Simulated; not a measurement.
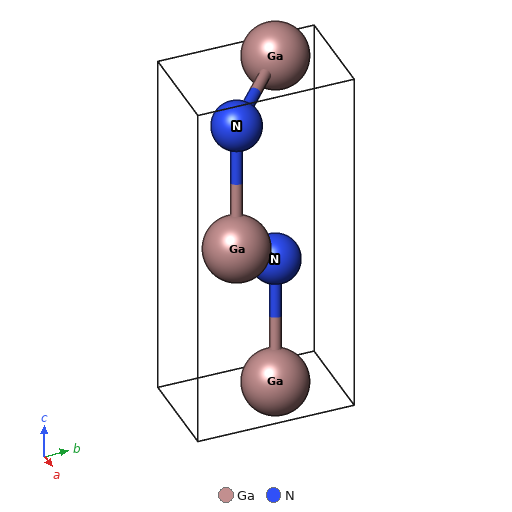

System: GaN, space group P6_3mc (No. 186) (cell built by us, not taken from a database). The picture shows the conventional cell.

Input of the run:
```
crystal:
  lattice:
    - [3.1826048381, 0.0, 0.0]
    - [-1.591302419, 2.75621664, 0.0]
    - [0.0, 0.0, 5.1853891516]
  atoms:
    - { symbol: Ga, position: [0.3333333333, 0.6666666667, -0.0008042293] }
    - { symbol: Ga, position: [0.6666666667, 0.3333333333, 0.4991957707] }
    - { symbol: "N", position: [0.3333333333, 0.6666666667, 0.3758042293] }
    - { symbol: "N", position: [0.6666666667, 0.3333333333, 0.8758042293] }
kpoints:
  mp_grid: { grid: [9, 9, 4] }
hamiltonian:
  xc: pbesol
scf:
  occupations: { method: fixed }
phonons:
  method: dfpt
  dielectric: true
  qpoints: [[0, 0, 0]]
  rigid_motions: translations
```

Launched with:
```bash
dft run input.yaml --threads 4 --pin off --max-ram 7372MiB --backend cpu --events-out ev --progress --plain --runs-dir out
```

Calculation: perturbation theory at the zone centre of a relaxed insulator, optical modes (intensities summed over a level), dielectric tensors and Born charges, a negative frequency is imaginary, spin-unpolarised plane waves. Level: PBEsol.

- periodic directions: 3
- potentials: PAW
- wave cutoff: 420 eV
- k mesh: 9×9×4

What does the calculation give for the infrared spectrum of the zone-centre phonons?

The strongest infrared line is at 544.6 cm⁻¹, followed by 522.1 (56 % of it).

| frequency (cm⁻¹) | degeneracy | infrared ((debye/Å)²/amu) |
| --- | --- | --- |
| 136.5 | 2 | 0 |
| 327.2 | 1 | 0 |
| 522.1 | 1 | 30 |
| 544.6 | 2 | 53.9 |
| 553.4 | 2 | 0 |
| 677.9 | 1 | 0 |

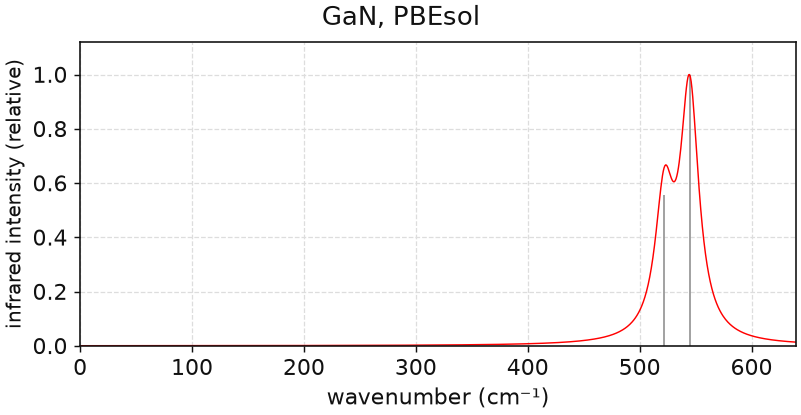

Lines are broadened by Lorentzians of 20 cm⁻¹ full width; the spectrum is scaled to its strongest line. These are zero-field (TO) frequencies; inactive modes don't show.

Limits of the calculation: response not fully shown to be converged on the k mesh.

Time and hardware: the PBEsol phonon run behind this took 73 s of wall time on 4 threads of Arm Neoverse V1, with a peak memory of 1.4 GiB. The host was shared with other jobs. The program was a development build.
